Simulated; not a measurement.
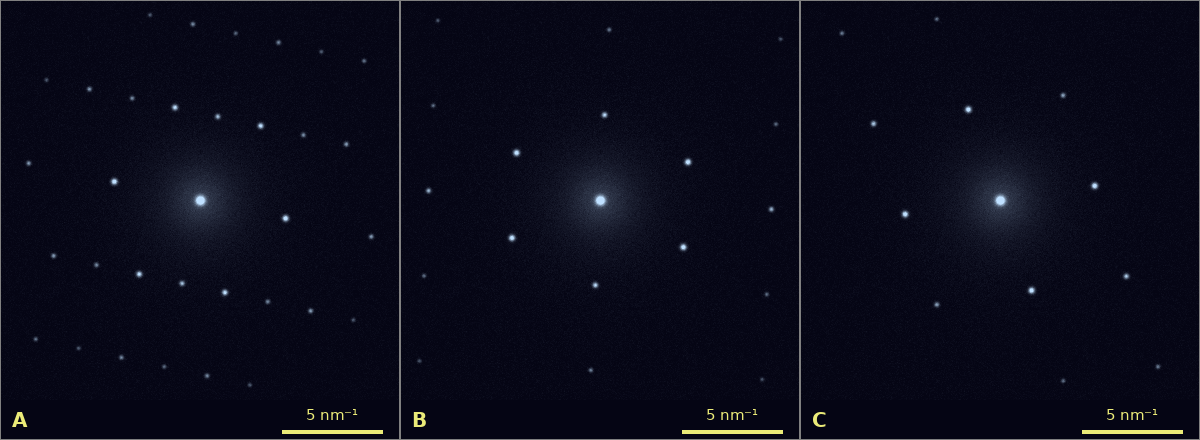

Computed electron diffraction patterns, 120 kV, single scattering only, B = 0.5 Å².

All three come from Si, space group P6_3/mmc (No. 194), a = 2.710 Å, c = 4.567 Å (hexagonal axes). Structure: the input geometry of an electronic-structure calculation (not necessarily at equilibrium); the starting structure was generated, so it need not be a known form of this composition.

| atom | site | symmetry | x | y | z |
| --- | --- | --- | --- | --- | --- |
| Si | 2c | -6m2 | 0.3333 | 0.6667 | 0.2500 |

**Assign the zone axes [100], [101], [211] to A, B and C.**

A is [100]: rectangular net of 0 0 1 (itself extinct) at d = 4.57 Å and 0 1 0 at d = 2.35 Å, at 90.0°. B is [101]: centred rectangular net of 0 1 0 at d = 2.35 Å and 1 0 -1 at d = 2.09 Å, at 63.6°. C is [211]: centred rectangular net of 0 1 -1 at d = 2.09 Å and -1 1 1 at d = 2.09 Å, at 79.2°.

Timing: the calculation behind this (2 atoms in its input) took 1.6 s on 2 threads of Arm Neoverse V2. The host was shared, and the program was a development build.
